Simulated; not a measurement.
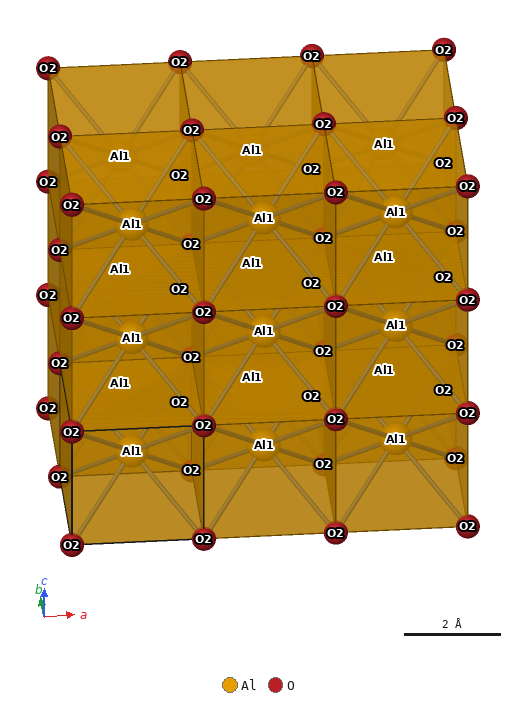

Figure 1. The structure as given in the input (polyhedral view of the cell of the calculation, repeated 3 × 2 × 3, seen at an oblique angle; polyhedra are completed across the faces of the cell; atoms are numbered from 1 in the order of the input). An atom can appear more than once, as a periodic image.

## What a change does: single-point calculation on AlO

System: AlO (Pm-3m, 2 atoms in the cell).
Method of run A: Kohn-Sham DFT of a periodic cell, PBEsol0, built-in PAW, no spin polarisation.

The structure was built on a prototype by a generator; it need not be a known phase. Text and figures count atoms from 1; the logs count them from 0 in places.

**Input, run A**
```yaml
crystal:
  lattice:
    - [2.76919, 0.0, 0.0]
    - [0.0, 2.76919, 0.0]
    - [0.0, 0.0, 2.76919]
  atoms:
    - { symbol: Al, position: [0.5, 0.5, 0.5] }
    - { symbol: O, position: [0.0, 0.0, 0.0] }
hamiltonian:
  xc: { exchange: pbesol, correlation: pbesol, exx: { coeff: 0.25 } }
  pseudopotentials: { kind: paw }
kpoints:
  mp_grid: { grid: [5, 5, 5] }
scf:
  occupations: { method: fermi_dirac, width: 0.05 }
output:
  forces: true
  stress: true
  eigenvalues: true
```

Hardware: 1 × NVIDIA H100 80GB HBM3, 2 threads of AMD EPYC (Zen 3), 144 GiB of memory available, shared host.

**Output, shortened to warnings, some set-up lines, iterations and results (run A)**
```
Warning: output.stress: scf.convergence.dr2_threshold = 1e-7 eV (the SCF's general default) is looser than the 2e-10 eV advised for a printed stress (1e-10 eV for each atom of the cell: 2). What an SCF threshold leaves in a stress goes as its square root, and in the free energy as the threshold itself, and one threshold admits the most on a small cell: of the crystals measured, under no hybrid …
Warning: output.stress: scf.exx.energy_threshold = 1e-6 eV is looser than the 2e-8 eV advised for a stress under a hybrid functional (1e-8 eV for each atom of the cell: 2). Every SCF of the exchange loop can meet its threshold on dr2 while the loop round them stops early: no threshold on dr2 bounds what that leaves in the stress. Set scf.exx.energy_threshold to 2e-8 eV or tighter. The threshold …
Basis set: ecut = 420 eV, 437 PW (Γ), exchange–correlation on 40×40×40 points (8 copies of the dense FFT grid, shifted against one another)
Symmetry: 48 space group operations
k-points: 10 of 125
Initial density: superposition of atomic densities (neutral atoms: chi_scale 0, normalization atom), corrected by the library's trained network
[...]
SCF iter   1: F=—  HF=-1084.442589 eV  |F-HF|=—  |Δ(HF+E_count)|=         —  Δρ=2.25e-2  dr2=9.62e-2  ethr=1.77e-3  ⟨swp⟩=7.2  Hψ=432  notcnv=0
SCF iter   2: F=—  HF=-1084.422916 eV  |F-HF|=—  |Δ(HF+E_count)|=   1.97e-2  Δρ=7.69e-3  dr2=1.30e-2  ethr=1.07e-3  ⟨swp⟩=2.0  Hψ=179  notcnv=0
SCF iter   3: F=—  HF=-1084.420440 eV  |F-HF|=—  |Δ(HF+E_count)|=   2.48e-3  Δρ=5.36e-4  dr2=3.19e-5  ethr=3.86e-7  ⟨swp⟩=3.5  Hψ=409  notcnv=0
SCF iter   4: F=—  HF=-1084.420436 eV  |F-HF|=—  |Δ(HF+E_count)|=   3.86e-6  Δρ=8.10e-5  dr2=1.21e-6  ethr=3.55e-7  ⟨swp⟩=2.0  Hψ=138  notcnv=0
SCF iter   5: F=—  HF=-1084.420436 eV  |F-HF|=—  |Δ(HF+E_count)|=   5.33e-8  Δρ=1.24e-5  dr2=1.48e-8  ethr=1.35e-8  ⟨swp⟩=3.6  Hψ=173  notcnv=0
[... 14 lines ...]
SCF iter   2: F=—  HF=-1090.010760 eV  |F-HF|=—  |Δ(HF+E_count)|=   3.76e-8  Δρ=4.70e-6  dr2=2.35e-6  ethr=2.57e-9  ⟨swp⟩=3.8  Hψ=191  notcnv=0
SCF iter   3: F=—  HF=-1090.010792 eV  |F-HF|=—  |Δ(HF+E_count)|=   3.23e-5  Δρ=2.78e-5  dr2=1.89e-7  ethr=1.60e-11  ⟨swp⟩=5.0  Hψ=298  notcnv=0
SCF iter   4: F=—  HF=-1090.010792 eV  |F-HF|=—  |Δ(HF+E_count)|=   4.70e-8  Δρ=1.95e-6  dr2=2.13e-8  ethr=1.60e-11  ⟨swp⟩=4.1  Hψ=225  notcnv=0
SCF iter   5: F=-1090.010792 eV  HF=-1090.010792 eV  |F-HF|=2.62e-9  |Δ(HF+E_count)|=   1.69e-7  Δρ=3.69e-6  dr2=3.33e-9  ethr=5.21e-12  ⟨swp⟩=4.3  Hψ=206  notcnv=0  defer=1
SCF 3 converged in 5 iterations: F = -1090.010792 eV  dr2 = 3.33e-9
  Residual-converged pass: ⟨swp⟩=1.9  Hψ=119  notcnv=0  max |occ|·‖R‖ = 2.4e-6 eV (tolerance 2.4e-6 eV)  dr2=3.32e-9  dr2_onsite=1.26e-10  max |Δocc| = 3.2e-14
hybrid outer 2: dexx = +3.701e-8 eV, tail = 7.92e-9 eV, Δε = 1.32e-3 eV (about 7.34e-5 eV left of the loop's levels)
hybrid SCF converged: 2 outer / 14 inner (+7 warm-up), last move |dexx| = 3.70e-8 eV, tail = 7.92e-9 eV
Stability not checked: this state was not tested for a lower state beside it, because the functional holds exact exchange (a hybrid, or Hartree-Fock), whose exchange loop this test does not read (fock_operator; see scf.lower_state_search)
Free energy (F): -1090.010792 eV
Frozen-core exchange: fock
Harris-Foulkes:  -1090.010792 eV  (|F-HF|=2.62e-9)
Internal energy: -1090.007703 eV  (E = F + TS)
E sigma→0 (E₀):  -1090.009248 eV
Entropy (-TS):   -0.003089 eV (-1.544 meV/atom)
Fermi energy:    10.315660 eV
--- Per-component energies (eV) ---
  E_band       = -3.479269
  E_kinetic    = 196.568914
  E_local      = -347.107840  (includes V_loc(G=0)·N_el)
  E_nonlocal   = 57.048739
  E_hartree    = 134.017184
  E_xc         = -87.315811
  E_vxc        = -95.500123  (∫ρ·V_xc dr)
  E_exx        = -25.746366  (= α·E_x^exact, valence–valence)
  E_paw        = -610.422073  (= ΣΔE_a)
  E_vpaw       = -31.031558  (= ΣTr[D̂ρ^β])
  E_aug_tail   = 0.002266  (compensation charges beyond the density's cutoff)
  E_ewald      = -407.020983
  E_core_change = -0.031734  (= ΣΔE_core)
  E_smearing   = -0.003089  (= −TS)
  E_closure    = -0.000000  (closes the sum)
  Σ components = -1090.010792   (vs F -1090.010792, Δ=-2.27e-13)
--- Forces (eV/Å), atoms counted from 1 ---
  atom   1  Al     0.00000000     0.00000000     0.00000000
  atom   2  O      0.00000000     0.00000000     0.00000000
  max |Σ_I F_I| component: 1.97e-31 eV/Å
--- Stress (GPa, compression-positive) ---
       -9.079596       0.000000       0.000000
       -0.000000      -9.079596       0.000000
       -0.000000       0.000000      -9.079596
  P = ⅓ Tr σ = -9.0796 GPa (-90.796 kbar)
```

Run B used a changed input.

**The two runs side by side**

| quantity | run A | run B |
| --- | --- | --- |
| outcome | converged | converged |
| free energy per atom (eV) | −545.0054 | −554.5677 |
| energy per atom, smearing taken to zero (eV) | −545.0046 | −554.5670 |
| gap on the mesh (eV) | 0.00 | 0.00 |
| pressure (GPa) | −9.08 | −1.49 |
| largest force (eV/Å) | 0.000 | 0.000 |
| SCF iterations | 21 | 19 |
| irreducible k-points | 10 | 10 |
| plane waves at Γ | 437 | 437 |
| wall time (shared host) | 7.6 s | 5.4 s |

Which change of the input explains these differences?

The change (lines with − go, lines with + come):
```diff
-  xc: { exchange: pbesol, correlation: pbesol, exx: { coeff: 0.25 } }
+  xc: b3lyp
```

The total energies belong to different methods, so their difference says nothing on which is more stable or more accurate. The pressure goes from −9.08 to −1.49 GPa. The SCF takes 19 iterations against 21.

**Output, shortened to warnings, some set-up lines, iterations and results (run B)**
```
Warning: output.stress: scf.convergence.dr2_threshold = 1e-7 eV (the SCF's general default) is looser than the 2e-10 eV advised for a printed stress (1e-10 eV for each atom of the cell: 2). What an SCF threshold leaves in a stress goes as its square root, and in the free energy as the threshold itself, and one threshold admits the most on a small cell: of the crystals measured, under no hybrid …
Warning: output.stress: scf.exx.energy_threshold = 1e-6 eV is looser than the 2e-8 eV advised for a stress under a hybrid functional (1e-8 eV for each atom of the cell: 2). Every SCF of the exchange loop can meet its threshold on dr2 while the loop round them stops early: no threshold on dr2 bounds what that leaves in the stress. Set scf.exx.energy_threshold to 2e-8 eV or tighter. The threshold …
Basis set: ecut = 420 eV, 437 PW (Γ), exchange–correlation on 40×40×40 points (8 copies of the dense FFT grid, shifted against one another)
Symmetry: 48 space group operations
k-points: 10 of 125
Initial density: superposition of atomic densities (neutral atoms: chi_scale 0, normalization atom), corrected by the library's trained network
[...]
SCF iter   1: F=—  HF=-1108.747240 eV  |F-HF|=—  |Δ(HF+E_count)|=         —  Δρ=1.48e-2  dr2=3.27e-2  ethr=1.77e-3  ⟨swp⟩=7.1  Hψ=428  notcnv=0
SCF iter   2: F=—  HF=-1108.741218 eV  |F-HF|=—  |Δ(HF+E_count)|=   6.02e-3  Δρ=4.83e-3  dr2=4.05e-3  ethr=3.63e-4  ⟨swp⟩=2.3  Hψ=183  notcnv=0
SCF iter   3: F=—  HF=-1108.741011 eV  |F-HF|=—  |Δ(HF+E_count)|=   2.07e-4  Δρ=5.24e-4  dr2=2.15e-5  ethr=2.33e-7  ⟨swp⟩=3.0  Hψ=410  notcnv=0
SCF iter   4: F=—  HF=-1108.741046 eV  |F-HF|=—  |Δ(HF+E_count)|=   3.53e-5  Δρ=1.47e-4  dr2=4.82e-6  ethr=2.33e-7  ⟨swp⟩=3.0  Hψ=164  notcnv=0
SCF iter   5: F=—  HF=-1108.741045 eV  |F-HF|=—  |Δ(HF+E_count)|=   7.64e-7  Δρ=2.97e-5  dr2=1.85e-7  ethr=5.36e-8  ⟨swp⟩=2.2  Hψ=141  notcnv=0
[... 12 lines ...]
SCF iter   1: F=—  HF=-1109.135444 eV  |F-HF|=—  |Δ(HF+E_count)|=         —  Δρ=4.23e-5  dr2=1.74e-6  ethr=2.50e-7  ⟨swp⟩=2.5  Hψ=185  notcnv=0
SCF iter   2: F=—  HF=-1109.135444 eV  |F-HF|=—  |Δ(HF+E_count)|=   3.68e-8  Δρ=5.38e-6  dr2=1.48e-6  ethr=3.44e-9  ⟨swp⟩=3.4  Hψ=174  notcnv=0
SCF iter   3: F=—  HF=-1109.135468 eV  |F-HF|=—  |Δ(HF+E_count)|=   2.37e-5  Δρ=2.89e-5  dr2=2.59e-7  ethr=3.96e-11  ⟨swp⟩=4.6  Hψ=296  notcnv=0
SCF iter   4: F=-1109.135468 eV  HF=-1109.135468 eV  |F-HF|=1.55e-9  |Δ(HF+E_count)|=   7.65e-8  Δρ=4.72e-6  dr2=1.19e-8  ethr=3.96e-11  ⟨swp⟩=4.0  Hψ=213  notcnv=0
SCF 3 converged in 4 iterations: F = -1109.135468 eV  dr2 = 1.19e-8
  Residual-converged pass: ⟨swp⟩=2.2  Hψ=137  notcnv=0  max |occ|·‖R‖ = 2.3e-6 eV (tolerance 2.4e-6 eV)  dr2=1.19e-8  dr2_onsite=4.63e-10  max |Δocc| = 2.2e-14
hybrid outer 2: dexx = +6.097e-8 eV, tail = 2.52e-8 eV, Δε = 2.11e-3 eV (about 2.31e-4 eV left of the loop's levels)
hybrid SCF converged: 2 outer / 13 inner (+6 warm-up), last move |dexx| = 6.10e-8 eV, tail = 2.52e-8 eV
Stability not checked: this state was not tested for a lower state beside it, because the functional holds exact exchange (a hybrid, or Hartree-Fock), whose exchange loop this test does not read (fock_operator; see scf.lower_state_search)
Free energy (F): -1109.135468 eV
Frozen-core exchange: fock
Harris-Foulkes:  -1109.135468 eV  (|F-HF|=1.55e-9)
Internal energy: -1109.132377 eV  (E = F + TS)
E sigma→0 (E₀):  -1109.133922 eV
Entropy (-TS):   -0.003091 eV (-1.546 meV/atom)
Fermi energy:    10.523015 eV
--- Per-component energies (eV) ---
  E_band       = 2.707959
  E_kinetic    = 197.525844
  E_local      = -351.300046  (includes V_loc(G=0)·N_el)
  E_nonlocal   = 58.534107
  E_hartree    = 136.597826
  E_xc         = -92.974314
  E_vxc        = -100.225209  (∫ρ·V_xc dr)
  E_exx        = -20.719848  (= α·E_x^exact, valence–valence)
  E_paw        = -629.746696  (= ΣΔE_a)
  E_vpaw       = -33.584477  (= ΣTr[D̂ρ^β])
  E_aug_tail   = 0.002339  (compensation charges beyond the density's cutoff)
  E_ewald      = -407.020983
  E_core_change = -0.030605  (= ΣΔE_core)
  E_smearing   = -0.003091  (= −TS)
  E_closure    = -0.000000  (closes the sum)
  Σ components = -1109.135468   (vs F -1109.135468, Δ=2.27e-13)
--- Forces (eV/Å), atoms counted from 1 ---
  atom   1  Al     0.00000000     0.00000000    -0.00000000
  atom   2  O     -0.00000000     0.00000000    -0.00000000
  max |Σ_I F_I| component: 9.86e-31 eV/Å
--- Stress (GPa, compression-positive) ---
       -1.493353       0.000000      -0.000000
        0.000000      -1.493353       0.000000
        0.000000       0.000000      -1.493353
  P = ⅓ Tr σ = -1.4934 GPa (-14.934 kbar)
```

For both runs: Warnings: the exchange loop's threshold is looser than advised for the stress; the SCF threshold is looser than advised for the printed stress. The cell holds an odd number of electrons but the run has no spin polarisation. For run A: The cell is under a tension of 9.1 GPa at this level, so it is not at its volume of zero pressure. For run B: Points of doubt noted for this run: forces on files of another functional.
